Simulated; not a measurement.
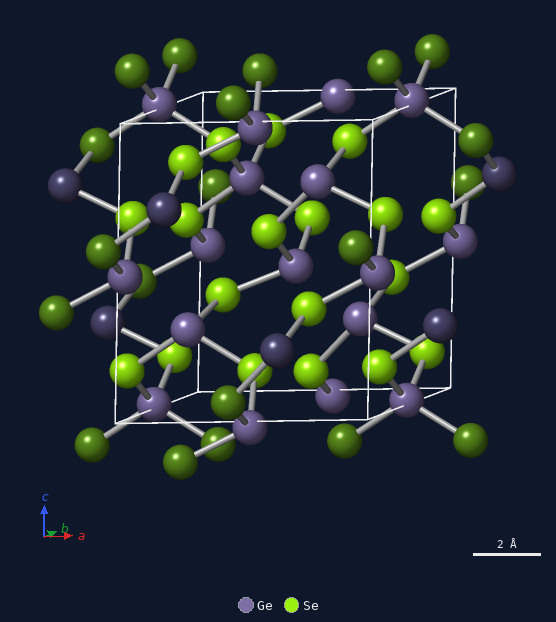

*The input geometry (ball-and-stick view of the cell of the calculation, seen slightly off an axis; neighbours outside the cell are drawn fainter). An atom can appear more than once, as a periodic image.*

Single-point calculation, with input and output: Ge₈Se₁₃ (part 1 of 2)

The run: single-point calculation of Ge₈Se₁₃ (P1, 21 atoms in the cell). Method and program: DFT, PBE, plane waves, PAW, spin-polarised.

The structure was built on a prototype by a generator; it need not be a known phase.

## Input
```yaml
crystal:
  lattice:
    - [-6.205444, 5.568541, -0.240178]
    - [6.205067, 5.568163, -0.240078]
    - [-8.0e-05, 0.38198, -9.070295]
  atoms:
    - { symbol: Ge, position: [0.522871354, 0.0353292134, 0.9753313691] }
    - { symbol: Ge, position: [0.022275301, 0.0212507231, 0.486385963] }
    - { symbol: Ge, position: [0.9941954775, 0.4888563595, 0.0127599091] }
    - { symbol: Ge, position: [0.5305033735, 0.5376476156, 0.4613844464] }
    - { symbol: Ge, position: [0.2112036825, 0.2181364834, 0.2871554562] }
    - { symbol: Ge, position: [0.713110972, 0.2256356094, 0.7732007145] }
    - { symbol: Ge, position: [0.7275495984, 0.7262266351, 0.2622031539] }
    - { symbol: Ge, position: [0.2594566979, 0.7546703314, 0.7356785486] }
    - { symbol: Se, position: [0.25956228, 0.4891843597, 0.3741525313] }
    - { symbol: Se, position: [0.7523070383, 0.4854601979, 0.880551561] }
    - { symbol: Se, position: [0.7660579442, 0.9825620032, 0.3741560872] }
    - { symbol: Se, position: [0.263035614, 0.9965763595, 0.8680869083] }
    - { symbol: Se, position: [0.5054411204, 0.278098164, 0.6043826362] }
    - { symbol: Se, position: [0.9668910505, 0.2361789219, 0.1511207984] }
    - { symbol: Se, position: [0.0223108148, 0.7542888325, 0.5985595575] }
    - { symbol: Se, position: [0.5233473844, 0.7652201851, 0.0871023174] }
    - { symbol: Se, position: [0.2457216102, 0.5031906931, 0.8742574589] }
    - { symbol: Se, position: [0.4708666916, 0.2427452681, 0.1445319492] }
    - { symbol: Se, position: [0.9831492113, 0.2259943561, 0.6608200671] }
    - { symbol: Se, position: [0.9946659568, 0.7255412581, 0.1505632149] }
    - { symbol: Se, position: [0.5118708196, 0.7824348433, 0.5967347842] }
basis:
  ecutwfc: 420
kpoints:
  mp_grid: { grid: [4, 4, 4] }
hamiltonian:
  xc: pbe
scf:
  occupations: { method: gaussian, width: 0.005 }
output:
  forces: true
  eigenvalues: true
  stress: true
magnetization:
  spin_polarized: true
```

Hardware: 4 threads of Intel Xeon @ 2.90GHz (Ice Lake), 32 GiB of memory available, shared host.

Run as:
```bash
dft run input.yaml --threads 4 --pin off --max-ram 9216MiB --backend cpu --events-out ev --progress --plain --runs-dir out
```

## Output
```
Engine: dft, x86_64-unknown-linux-gnu
Pseudopotentials: kind: paw
Pseudopotential: Ge, paw, valence charge 14, recommended cutoff 420 eV (normal), Ge.paw
Pseudopotential: Se, paw, valence charge 16, recommended cutoff 420 eV (normal), Se.paw
Functional definition: PBE
  parameter kappa = 0.804
  parameter beta = 0.06672455060314922
  exchange = pbe_x(kappa = kappa, mu = beta*pi^2/3)
  correlation = pbe_c(beta = beta)
Crystal: 21 atoms, lattice volume = 625.674 Å³
Basis set: ecut = 420 eV, 12199 PW (Γ), exchange–correlation on 120×120×128 points (8 copies of the dense FFT grid, shifted against one another)
Bands: 192, of which v1, the nominal top of the filled ones, is band 160 counted from 1 (159 counted from 0)
Symmetry: 1 space group operations
Space group: P1 (ITA 1), of the structure as read, at distance tolerance 8.6e-5 Å
k-points: 36 of 64 (time reversal used)
Non-local potential: Ge, projectors of the file, l = 0: 2, l = 1: 2, l = 2: 3, l = 3: 1
Non-local potential: Se, projectors of the file, l = 0: 2, l = 1: 2, l = 2: 3, l = 3: 1
PAW form: soft (Blöchl's): semilocal exchange-correlation on the pseudo side does not see the compensation charge
PAW one-centre angular grid: Ge, 590 points (default); XC on 64 Gauss nodes
PAW one-centre angular grid: Se, 590 points (default); XC on 64 Gauss nodes
Initial density: superposition of atomic densities (chi_scale 0.1, normalization cell, long waves kept (reshape's long-wave potential 0.10 eV rms))
Initial wavefunctions: pseudopotential atomic-orbital guess
Functional: x = pbe(κ = 0.804, μ = 0.2195149727645171), c = pbe(β = 0.06672455060314922)
SCF iter   1: F=—  HF=-105463.807282 eV  |F-HF|=—  |Δ(HF+E_count)|=         —  Δρ=1.75e-2 (↑1.75e-2 ↓1.75e-2)  dr2=1.01e1  dr2_m=0.00e0  M=0.000 μB ∫|m|=0.000 μB  β_m=0.30  ethr=3.10e-3  ⟨swp⟩=6.0  Hψ=24527  notcnv=0  defer=84
preconditioner: auto → Resta (q_TF=auto, 2.440 Å⁻¹)  ε∞=3.7  [insulator: Δε(μ)=0.289 eV  Ē_g=9.450 eV  σ=0.005 eV  W_gap=1.00  n_scr=152 (ndim 8)  ℏωp=15.6 eV  f_vac=0.143  D(μ)=0.00/eV (n_scr^D=0)  ε∞_Penn≈3.7]
spin=Collinear: Resta preconditioning applied to the charge; magnetization (m = ρ↑ − ρ↓) channel mixes plain (no charge-response kernel on spin).
SCF iter   2: F=—  HF=-105462.045821 eV  |F-HF|=—  |Δ(HF+E_count)|=    1.76e0  Δρ=1.18e-2 (↑1.18e-2 ↓1.18e-2)  dr2=3.62e0  dr2_m=0.00e0  M=0.000 μB ∫|m|=0.000 μB  β_m=0.51  ethr=3.10e-3  ⟨swp⟩=2.0  Hψ=8172  notcnv=0  defer=936
SCF iter   3: F=—  HF=-105451.496065 eV  |F-HF|=—  |Δ(HF+E_count)|=    1.05e1  Δρ=1.58e-2 (↑1.43e-2 ↓1.58e-2)  dr2=2.03e0  dr2_m=1.08e0  M=10.354 μB ∫|m|=10.693 μB  ethr=1.13e-3  ⟨swp⟩=2.6  Hψ=7547  notcnv=0  defer=936
Mixer restart at iter 3: flushing history
SCF iter   4: F=—  HF=-105459.864042 eV  |F-HF|=—  |Δ(HF+E_count)|=         —  Δρ=1.40e-2 (↑1.31e-2 ↓1.40e-2)  dr2=3.45e-1  dr2_m=9.64e-1  M=0.031 μB ∫|m|=0.936 μB  β_m=0.51  ethr=6.33e-4  ⟨swp⟩=3.8  Hψ=21484  notcnv=0  defer=1729
SCF iter   5: F=—  HF=-105460.704307 eV  |F-HF|=—  |Δ(HF+E_count)|=   8.40e-1  Δρ=7.37e-3 (↑6.55e-3 ↓7.37e-3)  dr2=1.11e-1  dr2_m=2.52e-1  M=0.000 μB ∫|m|=0.571 μB  β_m=0.76  ethr=1.08e-4  ⟨swp⟩=2.0  Hψ=20735  notcnv=0  defer=1754
SCF iter   6: F=—  HF=-105461.029831 eV  |F-HF|=—  |Δ(HF+E_count)|=   3.26e-1  Δρ=9.24e-4 (↑9.24e-4 ↓6.39e-4)  dr2=1.62e-2  dr2_m=1.08e-3  M=0.000 μB ∫|m|=0.113 μB  β_m=0.67  ethr=3.47e-5  ⟨swp⟩=2.7  Hψ=19632  notcnv=0  defer=1754
Mixer restart at iter 6: flushing history
SCF iter   7: F=—  HF=-105461.025325 eV  |F-HF|=—  |Δ(HF+E_count)|=         —  Δρ=2.68e-4 (↑2.68e-4 ↓2.68e-4)  dr2=2.95e-3  dr2_m=0.00e0  M=0.000 μB ∫|m|=0.000 μB  β_m=0.67  ethr=5.07e-6  ⟨swp⟩=4.4  Hψ=17832  notcnv=0  defer=951
SCF iter   8: F=—  HF=-105461.027138 eV  |F-HF|=—  |Δ(HF+E_count)|=   1.81e-3  Δρ=1.56e-4 (↑1.56e-4 ↓1.56e-4)  dr2=1.07e-3  dr2_m=0.00e0  M=0.000 μB ∫|m|=0.000 μB  β_m=0.83  ethr=9.23e-7  ⟨swp⟩=2.0  Hψ=11406  notcnv=0  defer=951
SCF iter   9: F=—  HF=-105461.028537 eV  |F-HF|=—  |Δ(HF+E_count)|=   1.40e-3  Δρ=8.03e-5 (↑8.03e-5 ↓8.03e-5)  dr2=3.09e-4  dr2_m=0.00e0  M=0.000 μB ∫|m|=0.000 μB  β_m=0.70  ethr=3.35e-7  ⟨swp⟩=2.0  Hψ=11634  notcnv=0  defer=951
SCF iter  10: F=—  HF=-105461.028563 eV  |F-HF|=—  |Δ(HF+E_count)|=   2.60e-5  Δρ=1.64e-5 (↑1.64e-5 ↓1.64e-5)  dr2=9.99e-6  dr2_m=0.00e0  M=0.000 μB ∫|m|=0.000 μB  β_m=0.85  ethr=9.64e-8  ⟨swp⟩=2.0  Hψ=11562  notcnv=0  defer=951
SCF iter  11: F=—  HF=-105461.028593 eV  |F-HF|=—  |Δ(HF+E_count)|=   3.08e-5  Δρ=5.04e-6 (↑5.04e-6 ↓5.04e-6)  dr2=1.89e-6  dr2_m=0.00e0  M=0.000 μB ∫|m|=0.000 μB  β_m=0.75  ethr=3.12e-9  ⟨swp⟩=2.0  Hψ=11721  notcnv=0  defer=951
SCF iter  12: F=—  HF=-105461.028594 eV  |F-HF|=—  |Δ(HF+E_count)|=   5.50e-7  Δρ=2.29e-6 (↑2.29e-6 ↓2.29e-6)  dr2=2.72e-7  dr2_m=0.00e0  M=0.000 μB ∫|m|=0.000 μB  β_m=0.84  ethr=5.91e-10  ⟨swp⟩=2.0  Hψ=11721  notcnv=0  defer=951
SCF iter  13: F=-105461.028594 eV  HF=-105461.028594 eV  |F-HF|=7.05e-8  |Δ(HF+E_count)|=   4.17e-7  Δρ=8.72e-7 (↑8.72e-7 ↓8.72e-7)  dr2=3.86e-8  dr2_m=0.00e0  M=0.000 μB ∫|m|=0.000 μB  ethr=3.13e-11  ⟨swp⟩=9.6  Hψ=29910  notcnv=0
SCF 1 converged in 13 iterations: F = -105461.028594 eV  dr2 = 3.86e-8
  greatest PAW one-centre occupation: 1.000 electrons in one spin orbital (limit 2), on the Se atom at site 20 (counted from 0), in its partial waves of l = 2
```

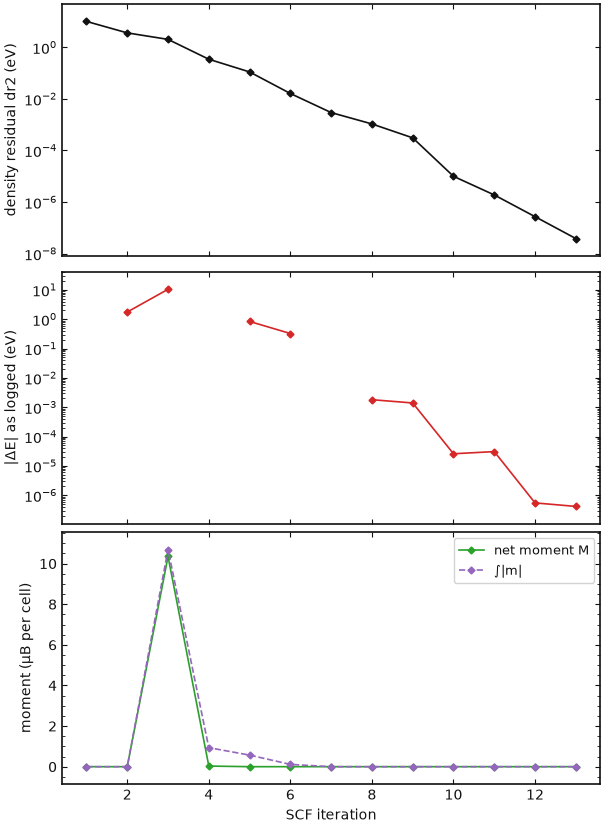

*Convergence of the self-consistent field: density residual dr2, size of the energy change and magnetic moment against the SCF iteration.*

The residual falls at every step. The net moment starts and ends at 0.0 μB per cell, with excursions between 0.0 and 10.4 on the way, and ∫|m| falls to zero.

```
SCF converged after 13 iterations
Magnetization: 0.0000 μB (160.0000 up, 160.0000 down)
Absolute magnetization: 0.0000 μB (∫|ρ↑−ρ↓|)
Spin contamination: 0.0000 ħ² per cell (⟨S²⟩ above its minimum at these occupations)
Per-site moments (μB) at R_I (Å): [(0.0, 0.9974905648671791), (0.0, 0.9880415802161463), (0.0, 0.9784278599827577), (0.0, 1.0055530545256985), (0.0, 1.0054629882297612), (0.0, 0.9977988172448947), (0.0, 0.988104367765446), (0.0, 0.9785467971066797), (0.0, 1.0054629882297612), (0.0, 0.9916467831698428), (0.0, 0.9972221363604044), (0.0, 0.9920227414697671), (0.0, 1.004385439413947), (0.0, 0.9791907395677165), (0.0, 0.9880415802161463), (0.0, 0.9974905648671791), (0.0, 0.9784278599827577), (0.0, 1.004271578156771), (0.0, 0.9977988172448947), (0.0, 0.988104367765446), (0.0, 0.9794518061221902)]
Free energy (F): -105461.028594 eV
Harris-Foulkes:  -105461.028594 eV  (|F-HF|=7.05e-8)
Internal energy: -105461.028594 eV  (E = F + TS)
E sigma→0 (E₀):  -105461.028594 eV
Fermi energy:    5.457234 eV
--- Per-component energies (eV) ---
  E_band       = -7077.260500
  E_kinetic    = 2409.954904
  E_local      = -59309.532476  (includes V_loc(G=0)·N_el)
  E_nonlocal   = -4393.943387
  E_hartree    = 27824.690675
  E_xc         = -1947.341215
  E_vxc        = -1776.353684  (∫ρ·V_xc dr)
  E_paw        = -41006.132249  (= ΣΔE_a)
  E_vpaw       = 343.237060  (= ΣTr[D̂ρ^β])
  E_aug_tail   = -0.005077  (compensation charges beyond the density's cutoff)
  E_ewald      = -29038.719770
  E_smearing   = -0.000000  (= −TS)
  E_closure    = 0.000000  (closes the sum)
  Σ components = -105461.028594   (vs F -105461.028594, Δ=0.00e0)
--- Forces (eV/Å), atoms counted from 1 ---
  atom   1  Ge     0.00233589     0.00765916    -0.00403388
  atom   2  Ge     0.01067720     0.01219378     0.00585093
  atom   3  Ge     0.00137992    -0.01075583    -0.00205429
  atom   4  Ge     0.02002794     0.00245705     0.00920330
  atom   5  Ge     0.01884207    -0.00836951    -0.01035839
  atom   6  Ge     0.00066893    -0.00345152     0.00411603
  atom   7  Ge     0.01061963    -0.00908433     0.00004560
  atom   8  Ge     0.00018507     0.01433745    -0.00127973
  atom   9  Se    -0.00411879     0.00019763    -0.00080485
  atom  10  Se    -0.00634309     0.00628775    -0.00906768
  atom  11  Se    -0.02289981     0.00191725    -0.00100224
  atom  12  Se    -0.01181201    -0.00909568     0.01245636
  atom  13  Se    -0.00550781     0.01897815    -0.00453350
  atom  14  Se     0.00663481     0.02974975     0.00519256
  atom  15  Se    -0.01323443    -0.00327466    -0.00136088
  atom  16  Se    -0.00344893     0.00195850     0.00685619
  atom  17  Se     0.00747727     0.00071120     0.00170516
  atom  18  Se    -0.00632018    -0.01464845     0.00554611
  atom  19  Se    -0.00153632    -0.00738714    -0.00905727
  atom  20  Se    -0.01079830     0.00194872    -0.00010787
  atom  21  Se     0.00719465    -0.03232937    -0.00731128
  max |Σ_I F_I| component: 2.37e-5 eV/Å
--- Stress (GPa, compression-positive) ---
        0.050862       0.000065      -0.000263
        0.000065       0.061853       0.027138
       -0.000263       0.027138       0.003352
  P = ⅓ Tr σ = 0.0387 GPa (0.387 kbar)
--- Band table (eV; the first three rows and the last of 72) ---
```

Time and hardware: the run behind this (21 atoms in its input) needed 2.5 min of wall time on 4 threads of Intel Xeon Platinum 8375C (Ice Lake). The machine was shared, and the program was a development build.
